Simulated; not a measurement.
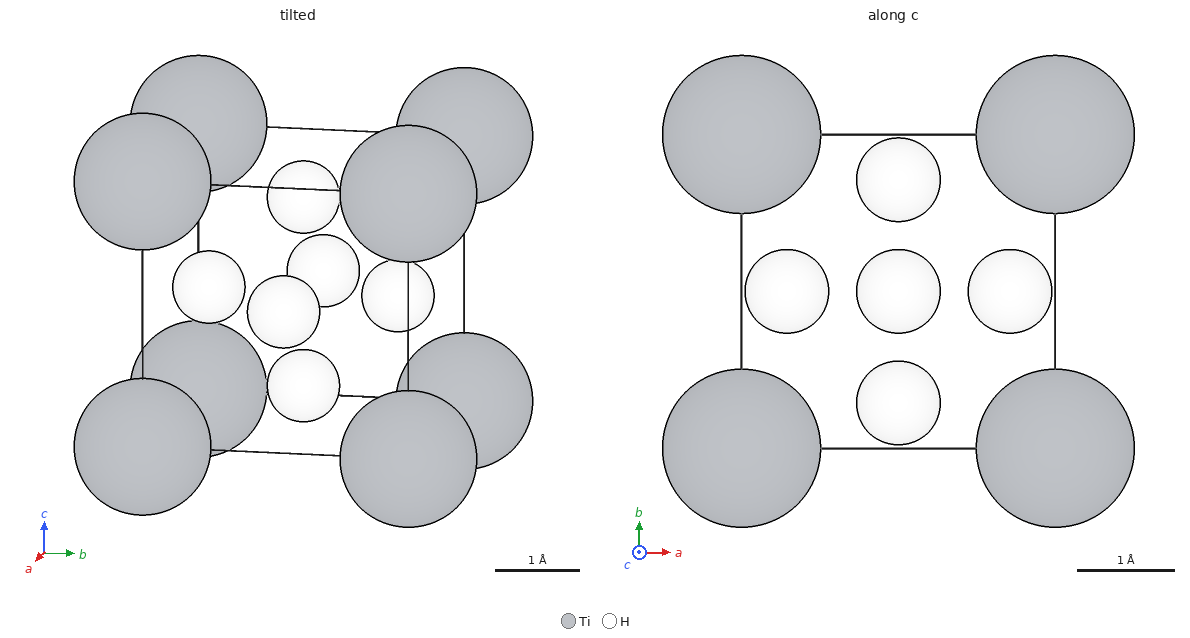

We look at a spheres-only model of the crystal slightly off an axis and along the c axis. The lines enclose the conventional unit cell; boundary atoms appear with their images. Cell: a = 3.26 Å, b = 3.26 Å, c = 3.26 Å, α = 90.00°, β = 90.00°, γ = 90.00°.

The cell started as a structure type filled with these elements by a generator (whether the compound takes this form wasn't checked). Earlier steps of the study may have refined or changed the cell and positions. A calculation with the program used it as input.

Caption:

Answer. Formula: TiH₆. It belongs to space group Pm-3m (No. 221) and has a primitive cubic lattice. The cell comprises 1 formula unit: 1 Ti, 6 H. The Ti atoms are each bonded to 24 H at about 2.4 Å. Each H is bonded to four Ti at about 2.4 Å. Some metal-metal contacts may not be counted.

Theory: DFT PBE, scalar-relativistic, plane waves, PAW. Numerical settings: E_cut = 420 eV, k-points on a 12×12×12 grid, Gaussian smearing of 0.1 eV, no spin polarisation.

Classify it as metallic or gapped, with the value.

Answer. No gap: in this calculation bands cross the Fermi level.

How are the electrons shared out in a Bader analysis?

Answer. Ti +1.19 e; H -0.20 e.

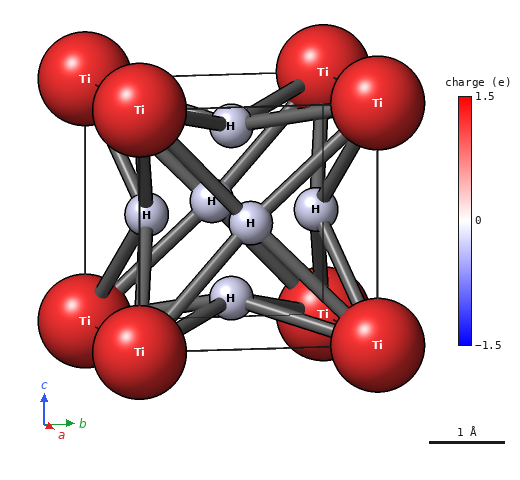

The atoms coloured by those charges. The run's cell of 7 atoms is drawn.

Is this an equilibrium geometry for the method given?

Answer. Yes. All forces vanish to within 0.01 eV/Å. The pressure is 0.0 GPa, close to zero.

The PBE single point behind this (7 atoms in its input) took 31 s of wall time on one thread of Intel Xeon 6975P-C (Granite Rapids), with a peak memory of 0.43 GiB. The command was `dft run input.yaml --threads 1 --pin off --max-ram 2048MiB --backend cpu --events-out ev --progress --plain --runs-dir out`. The host was shared with other jobs. The program was a development build.
